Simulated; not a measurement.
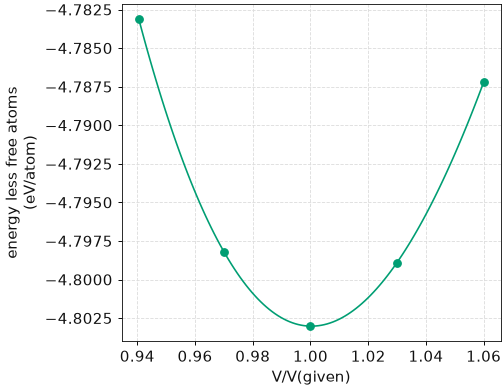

The figure shows the energy less free atoms against V/V(given) for CuO, space group F-43m (No. 216) (cell built by us, not taken from a database).

Structure:
```cif
data_structure
_symmetry_space_group_name_H-M 'P 1'
_symmetry_Int_Tables_number 1
_cell_length_a 3.1987
_cell_length_b 3.1987
_cell_length_c 3.1987
_cell_angle_alpha 60.000
_cell_angle_beta 60.000
_cell_angle_gamma 60.000
_cell_volume 23.14
loop_
_atom_site_label
_atom_site_type_symbol
_atom_site_fract_x
_atom_site_fract_y
_atom_site_fract_z
_atom_site_occupancy
Cu1 Cu 0.00000 0.00000 0.00000 1
O1 O 0.25000 0.25000 0.25000 1
```

Method: periodic Kohn-Sham DFT of a crystal at fixed atoms, scaled to the stated factor times the given cell; pressure positive in compression, energy less spherical unpolarised free atoms. Level: PBE.

```csv
setting,value
method,all-electron LAPW
relativity,scalar
k mesh,16×16×16
occupations,Fermi–Dirac
smearing width,0.05 eV
basis error target,1 (meV/atom)
nucleus,Gaussian
```

V(given) is 11.57 Å³/atom.

From this curve and the settings, what does the calculation give for the pressure at the same points?

The pressure falls from 9.8 GPa at V/V(given) 0.941 to −6.9 GPa at 1.060, and changes sign near 1.000.

```csv
V/V(given),pressure (GPa)
0.941,9.8
0.970,4.5
1.000,0.0
1.030,-3.7
1.060,-6.9
```

Time and hardware: 5 timed runs behind this (inputs of 2 atoms) needed 40 to 57 s of wall time each (median 42 s), on one thread of AMD EPYC 7R43 (Zen 3). Launch command: `dft run input.yaml --threads 1 --pin off --max-ram 2048MiB --backend cpu --events-out ev --progress --plain --runs-dir out`. The hosts were shared, and the program was a development build.
